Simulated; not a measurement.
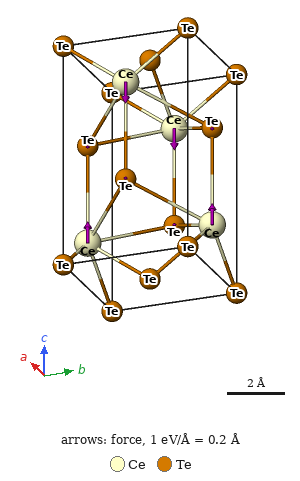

Starting geometry of solid CeTe$_{2}$ (a generated structure, set up in P4/nmm) (coarse preliminary run) with the computed forces as purple arrows. The picture is a ball-and-stick view of the cell of the calculation, seen from a free direction.

The calculation used DFT PBE+U, scalar-relativistic, plane waves, PAW.

The input:
```yaml
crystal:
  lattice:
    - [4.74364471, 0.0, 0.0]
    - [0.0, 4.74364471, 0.0]
    - [0.0, 0.0, 8.36312642]
  atoms:
    - { symbol: Ce, position: [0.5, 0.0, 0.2058] }
    - { symbol: Ce, position: [0.0, 0.5, 0.7942] }
    - { symbol: Te, position: [0.5, 0.0, 0.6497] }
    - { symbol: Te, position: [0.0, 0.5, 0.3503] }
    - { symbol: Te, position: [0.0, 0.0, 0.0] }
    - { symbol: Te, position: [0.5, 0.5, 0.0] }
basis:
  ecutwfc: 420
kpoints:
  mp_grid: { grid: [4, 4, 4] }
hamiltonian:
  xc: pbe
  hubbard: { sites: [{ species: Ce, l: f, u_eff: 4.5 }] }
scf:
  occupations: { method: gaussian, width: 0.1 }
output:
  forces: true
  stress: true
  eigenvalues: true
relax:
  adjacent_minimum: "off"
  f_tol: 0.05
  max_steps: 80
  cell: { stress_tol: 0.5 }
```

Run as
```bash
dft run input.yaml --threads 8 --pin off --max-ram 14336MiB --backend cpu --events-out ev --progress --plain --runs-dir out
```

Q: What follows when this structure is relaxed?

A: It isn't relaxed: the largest force vector, on Ce atoms, is 4.18 eV/Å. The atoms end up moving mostly along the starting forces (cosine between the two patterns 0.99). The largest moves relative to the cell, 0.55 Å, are those of Ce1 and Ce2. Ce2 goes along −c. By element the largest moves are Ce 0.55 Å, Te 0.16 Å. The volume changes by −0.1 %, with a = b 4.744 → 4.550 Å (−4.1 %), c 8.363 → 9.077 Å (+8.5 %). Among the contacts that change: Ce1–Te3 3.712 → 3.317 Å, Ce1–Te5 2.931 → 3.321 Å, Ce1–Te4 3.565 → 3.347 Å. Among the angles between lasting bonds that change: Ce1–Te5–Ce1 108.1° → 86.5°, Ce1–Te5–Ce2 110.2° → 122.0°, Ce2–Te3–Ce2 140.4° → 148.0°. The space group stays P4/nmm (No. 129). Over 5 accepted moves (6 points after the start) the energy falls by 405 meV per atom. Largest force component: 4.2 eV/Å at the start, 0.021 eV/Å at the end. The pressure goes from 6.23 to 0.11 GPa. The SCF was repeated once at an unchanged geometry on a basis and grid sized afresh for the cell, which shifted the energy by less than 0.05 meV per atom at most.

Time and hardware: the PBE+U cell relaxation behind this (6 atoms in its input) took 50 s of wall time on 8 threads of Arm Neoverse N1, with a peak memory of 1 GiB. The host was shared with other jobs. The program was a development build.
